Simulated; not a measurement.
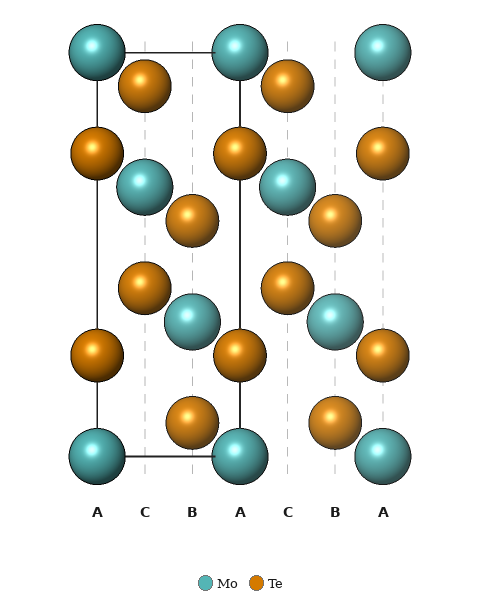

The picture looks along a close-packed row of the hexagonal mesh; [111] points upwards. The dashed lines mark the three columns A (0, 0), B (1/3, 2/3) and C (2/3, 1/3). The box is the hexagonal cell of the face-centred cubic lattice. The sequence starts with the first layer at or above the cell's origin.

Te2Mo (space group Fm-3m, No. 225). Coordinates: the geometry relaxed with the program, DFT, r2SCAN, plane waves, PAW; the starting structure was generated, so it need not be a known form of this composition.

> Read off the stacking sequence over one period.

Mo(A) – Te(B) – Te(A) – Mo(B) – Te(C) – Te(B) – Mo(C) – Te(A) – Te(C) (nine layers in 11.48 Å).

Heights of the layers:

```json
{"layer": "1", "atoms (column)": "Mo(A)", "height (Å)": "0.00", "to next (Å)": "0.96"}
{"layer": "2", "atoms (column)": "Te(B)", "height (Å)": "0.96", "to next (Å)": "1.91"}
{"layer": "3", "atoms (column)": "Te(A)", "height (Å)": "2.87", "to next (Å)": "0.96"}
{"layer": "4", "atoms (column)": "Mo(B)", "height (Å)": "3.83", "to next (Å)": "0.96"}
{"layer": "5", "atoms (column)": "Te(C)", "height (Å)": "4.78", "to next (Å)": "1.91"}
{"layer": "6", "atoms (column)": "Te(B)", "height (Å)": "6.70", "to next (Å)": "0.96"}
{"layer": "7", "atoms (column)": "Mo(C)", "height (Å)": "7.66", "to next (Å)": "0.96"}
{"layer": "8", "atoms (column)": "Te(A)", "height (Å)": "8.61", "to next (Å)": "1.91"}
{"layer": "9", "atoms (column)": "Te(C)", "height (Å)": "10.53", "to next (Å)": "0.96"}
```

The r2SCAN relaxation behind this (3 atoms in its input) took 11 s (wall time) on 2 threads of Arm Neoverse V1. Command: `dft run input.yaml --threads 2 --pin off --max-ram 2211MiB --backend cpu --events-out ev --progress --plain --runs-dir out`. The host was shared, so the time is rough. The program was a development build.
